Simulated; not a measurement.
## What a change does: single-point calculation on Al

System: Al (P6₃/mmc, 2 atoms in the cell).
Method of run A: DFT, PBE, plane waves, PAW, no spin polarisation.

The structure was made by a generator, so it may or may not be a known phase. Text and figures count atoms from 1; the logs count them from 0 in places.

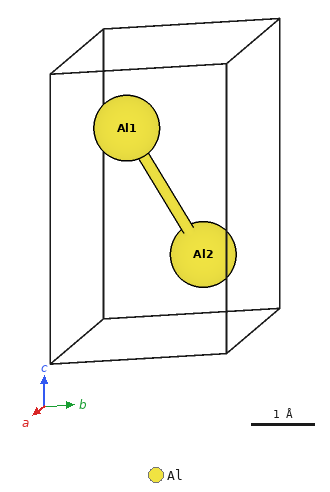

**Figure 1.** The structure (ball-and-stick view of the cell of the calculation, set on other vectors, seen slightly off an axis; atoms are numbered from 1 in the order of the input). Near neighbours in the crystal (not all of them lie inside the picture): Al has 12 Al at 2.88 to 2.91 Å.

Input, run A:
```yaml
crystal:
  lattice:
    - [1.4388700846, -2.4921835626, 0.0]
    - [1.4388700846, 2.4921835626, 0.0]
    - [0.0, 0.0, 4.7791356928]
  atoms:
    - { symbol: Al, position: [0.3333328498, 0.6666671502, 0.75] }
    - { symbol: Al, position: [0.6666671502, 0.3333328498, 0.25] }
basis:
  ecutwfc: "58.8 Ry"
kpoints:
  mp_grid: { grid: [22, 22, 12] }
hamiltonian:
  xc: pbe
scf:
  occupations: { method: gaussian, width: 0.1 }
output:
  forces: true
  eigenvalues: true
  stress: true
```

Launched with:
```bash
dft run input.yaml --threads 1 --pin off --max-ram 2560MiB --backend cpu --events-out ev --progress --plain --runs-dir out
```

Hardware: 1 thread of Arm Neoverse V1, 24 GiB of memory available, shared host.

Output, shortened to warnings, some set-up lines, iterations and results (run A):
```
Warning: the atoms were moved onto the symmetric positions of the space group found under crystal.symmetry.tolerance 1.0e-5 (fractional; no operation is sought that the atoms, as they stand in a round, miss by more than twice it, and no atom is moved by as much as it), and the run uses the moved positions. Before a round's move an operation carried an atom to 4.17e-6 Å from where it should land, …
Basis set: ecut = 800.0147556320471 eV, 1763 PW (Γ), exchange–correlation on 54×54×90 points (8 copies of the dense FFT grid, shifted against one another)
Symmetry: 24 space group operations
k-points: 364 of 5808
Initial density: superposition of atomic densities (neutral atoms: chi_scale 0, normalization atom), corrected by the library's trained network
[...]
SCF iter   1: F=—  HF=-1074.938544 eV  |F-HF|=—  |Δ(HF+E_count)|=         —  Δρ=1.71e-3  dr2=1.23e-3  ethr=1.77e-3  ⟨swp⟩=5.2  Hψ=20687  notcnv=0
SCF iter   2: F=—  HF=-1074.938444 eV  |F-HF|=—  |Δ(HF+E_count)|=   9.92e-5  Δρ=1.05e-3  dr2=4.75e-4  ethr=2.05e-5  ⟨swp⟩=1.1  Hψ=5535  notcnv=0
SCF iter   3: F=—  HF=-1074.938321 eV  |F-HF|=—  |Δ(HF+E_count)|=   1.23e-4  Δρ=3.52e-5  dr2=3.04e-7  ethr=7.91e-6  ⟨swp⟩=1.5  Hψ=2871  notcnv=0
SCF iter   4: F=—  HF=-1074.938322 eV  |F-HF|=—  |Δ(HF+E_count)|=   5.27e-7  Δρ=7.37e-6  dr2=1.29e-8  ethr=5.06e-9  ⟨swp⟩=2.2  Hψ=3560  notcnv=0
SCF iter   5: F=-1074.938322 eV  HF=-1074.938322 eV  |F-HF|=4.37e-11  |Δ(HF+E_count)|=   4.95e-9  Δρ=8.95e-7  dr2=2.02e-10  ethr=2.15e-10  ⟨swp⟩=1.9  Hψ=3421  notcnv=0
SCF iter   6: F=-1074.938322 eV  HF=-1074.938322 eV  |F-HF|=2.27e-13  |Δ(HF+E_count)|=  2.68e-11  Δρ=1.13e-7  dr2=3.66e-12  ethr=3.36e-12  ⟨swp⟩=1.6  Hψ=8916  notcnv=0
SCF 1 converged in 6 iterations: F = -1074.938322 eV  dr2 = 3.66e-12
SCF converged after 6 iterations
Free energy (F): -1074.938322 eV
Harris-Foulkes:  -1074.938322 eV  (|F-HF|=2.27e-13)
Internal energy: -1074.934487 eV  (E = F + TS)
E sigma→0 (E₀):  -1074.936404 eV
Entropy (-TS):   -0.003835 eV (-1.917 meV/atom)
Fermi energy:    7.537757 eV
--- Per-component energies (eV) ---
  E_band       = 19.464124
  E_kinetic    = 44.339442
  E_local      = 18.571972  (includes V_loc(G=0)·N_el)
  E_nonlocal   = 20.664279
  E_hartree    = 0.182925
  E_xc         = -78.975876
  E_vxc        = -57.261392  (∫ρ·V_xc dr)
  E_paw        = -934.544371  (= ΣΔE_a)
  E_vpaw       = -7.216025  (= ΣTr[D̂ρ^β])
  E_aug_tail   = -0.000000  (compensation charges beyond the density's cutoff)
  E_ewald      = -145.172857
  E_smearing   = -0.003835  (= −TS)
  E_closure    = 0.000000  (closes the sum)
  Σ components = -1074.938322   (vs F -1074.938322, Δ=0.00e0)
--- Forces (eV/Å), atoms counted from 1 ---
  atom   1  Al     0.00000000    -0.00000000     0.00000000
  atom   2  Al    -0.00000000     0.00000000     0.00000000
  max |Σ_I F_I| component: 2.31e-18 eV/Å
--- Stress (GPa, compression-positive) ---
       -2.046759      -0.000000       0.000000
       -0.000000      -2.046759       0.000000
        0.000000       0.000000      -2.054515
  P = ⅓ Tr σ = -2.0493 GPa (-20.493 kbar)
```

For run B the input was changed thus:
```diff
-    - [1.4388700846, -2.4921835626, 0.0]
-    - [1.4388700846, 2.4921835626, 0.0]
-    - [0.0, 0.0, 4.7791356928]
+    - [1.397364472, -2.4202932245, 0.0]
+    - [1.397364472, 2.4202932245, 0.0]
+    - [0.0, 0.0, 4.62449079]
-    - { symbol: Al, position: [0.3333328498, 0.6666671502, 0.75] }
-    - { symbol: Al, position: [0.6666671502, 0.3333328498, 0.25] }
+    - { symbol: Al, position: [0.3333320663, 0.6666679337, 0.75] }
+    - { symbol: Al, position: [0.6666679337, 0.3333320663, 0.25] }
-  ecutwfc: "58.8 Ry"
+  ecutwfc: "44.1 Ry"
```

How does run B compare with run A?

With the same functional and potentials, run B lies 12.4 meV per atom higher (other lines of the input change too). The pressure goes from −2.05 to 5.30 GPa. The volume per atom goes from 17.14 to 15.64 Å³. The number of SCF iterations is the same. The plane waves at Γ go from 1763 to 1051.

Output, shortened to warnings, some set-up lines, iterations and results (run B):
```
Warning: the atoms were moved onto the symmetric positions of the space group found under crystal.symmetry.tolerance 1.0e-5 (fractional; no operation is sought that the atoms, as they stand in a round, miss by more than twice it, and no atom is moved by as much as it), and the run uses the moved positions. Before a round's move an operation carried an atom to 1.06e-5 Å from where it should land, …
Basis set: ecut = 600.0110667240353 eV, 1051 PW (Γ), exchange–correlation on 48×48×80 points (8 copies of the dense FFT grid, shifted against one another)
Symmetry: 24 space group operations
k-points: 364 of 5808
Initial density: superposition of atomic densities (neutral atoms: chi_scale 0, normalization atom), corrected by the library's trained network
[...]
SCF iter   1: F=—  HF=-1074.913837 eV  |F-HF|=—  |Δ(HF+E_count)|=         —  Δρ=2.15e-3  dr2=1.72e-3  ethr=1.77e-3  ⟨swp⟩=5.3  Hψ=20878  notcnv=0
SCF iter   2: F=—  HF=-1074.913607 eV  |F-HF|=—  |Δ(HF+E_count)|=   2.30e-4  Δρ=1.33e-3  dr2=6.66e-4  ethr=2.86e-5  ⟨swp⟩=1.0  Hψ=5472  notcnv=0
SCF iter   3: F=—  HF=-1074.913412 eV  |F-HF|=—  |Δ(HF+E_count)|=   1.96e-4  Δρ=4.36e-5  dr2=3.61e-7  ethr=1.11e-5  ⟨swp⟩=1.6  Hψ=2945  notcnv=0
SCF iter   4: F=—  HF=-1074.913425 eV  |F-HF|=—  |Δ(HF+E_count)|=   1.31e-5  Δρ=9.45e-6  dr2=1.26e-8  ethr=6.02e-9  ⟨swp⟩=2.3  Hψ=3534  notcnv=0
SCF iter   5: F=-1074.913425 eV  HF=-1074.913425 eV  |F-HF|=4.77e-11  |Δ(HF+E_count)|=   1.31e-8  Δρ=5.33e-7  dr2=1.02e-10  ethr=2.10e-10  ⟨swp⟩=2.0  Hψ=3571  notcnv=0
SCF iter   6: F=-1074.913425 eV  HF=-1074.913425 eV  |F-HF|=9.09e-13  |Δ(HF+E_count)|=  4.14e-11  Δρ=6.71e-8  dr2=5.43e-13  ethr=1.69e-12  ⟨swp⟩=1.7  Hψ=8741  notcnv=0
SCF 1 converged in 6 iterations: F = -1074.913425 eV  dr2 = 5.43e-13
SCF converged after 6 iterations
Free energy (F): -1074.913425 eV
Harris-Foulkes:  -1074.913425 eV  (|F-HF|=9.09e-13)
Internal energy: -1074.909581 eV  (E = F + TS)
E sigma→0 (E₀):  -1074.911503 eV
Entropy (-TS):   -0.003844 eV (-1.922 meV/atom)
Fermi energy:    8.513115 eV
--- Per-component energies (eV) ---
  E_band       = 23.696500
  E_kinetic    = 47.149935
  E_local      = 21.448248  (includes V_loc(G=0)·N_el)
  E_nonlocal   = 20.982856
  E_hartree    = 0.217608
  E_xc         = -80.183137
  E_vxc        = -58.838340  (∫ρ·V_xc dr)
  E_paw        = -934.857425  (= ΣΔE_a)
  E_vpaw       = -7.481413  (= ΣTr[D̂ρ^β])
  E_aug_tail   = -0.000001  (compensation charges beyond the density's cutoff)
  E_ewald      = -149.667664
  E_smearing   = -0.003844  (= −TS)
  E_closure    = 0.000000  (closes the sum)
  Σ components = -1074.913425   (vs F -1074.913425, Δ=0.00e0)
--- Forces (eV/Å), atoms counted from 1 ---
  atom   1  Al     0.00000000     0.00000000    -0.00000000
  atom   2  Al    -0.00000000    -0.00000000     0.00000000
  max |Σ_I F_I| component: 1.16e-18 eV/Å
--- Stress (GPa, compression-positive) ---
        5.297077      -0.000000      -0.000000
       -0.000000       5.297077      -0.000000
       -0.000000      -0.000000       5.305983
  P = ⅓ Tr σ = 5.3000 GPa (53.000 kbar)
```

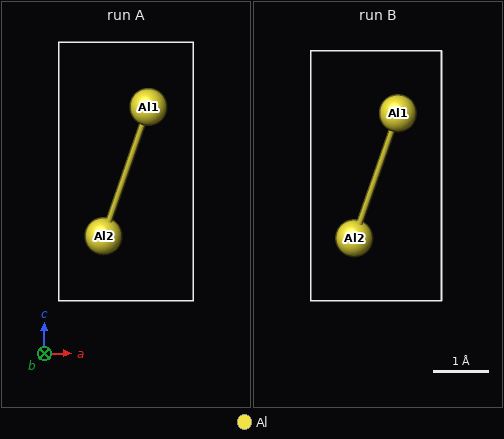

**Figure 2.** The two input geometries at one scale (ball-and-stick view of the cell of the calculation, set on other vectors, along the b axis). No atom moves by more than 0.005 Å relative to the cell. Cell: a = b 2.878 → 2.795 Å (−2.9 %), c 4.779 → 4.624 Å (−3.2 %). Volume −8.7 %. Among the contacts that change: Al1–Al2 2.910 → 2.820 Å, Al1–Al1 2.878 → 2.795 Å.

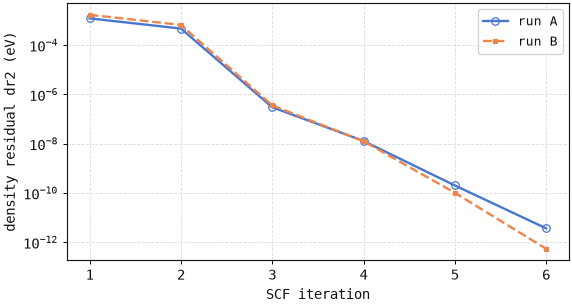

**Figure 3.** Convergence of the two runs: density residual dr2 against the SCF iteration. Run A takes 6 iterations in all, and run B takes 6.

The two runs side by side:

| quantity | run A | run B |
| --- | --- | --- |
| outcome | converged | converged |
| free energy per atom (eV) | −537.4692 | −537.4567 |
| energy per atom, smearing taken to zero (eV) | −537.4682 | −537.4558 |
| gap on the mesh (eV) | 0.00 | 0.00 |
| pressure (GPa) | −2.05 | 5.30 |
| volume per atom (Å³) | 17.14 | 15.64 |
| largest force (eV/Å) | 0.000 | 0.000 |
| SCF iterations | 6 | 6 |
| irreducible k-points | 364 | 364 |
| plane waves at Γ | 1763 | 1051 |
| wall time (shared host) | 14 s | 12 s |

For both runs: Warnings: the structure was made exactly symmetric. For run B: The cell is under a pressure of 5.3 GPa at this level, so it is not at its equilibrium volume.
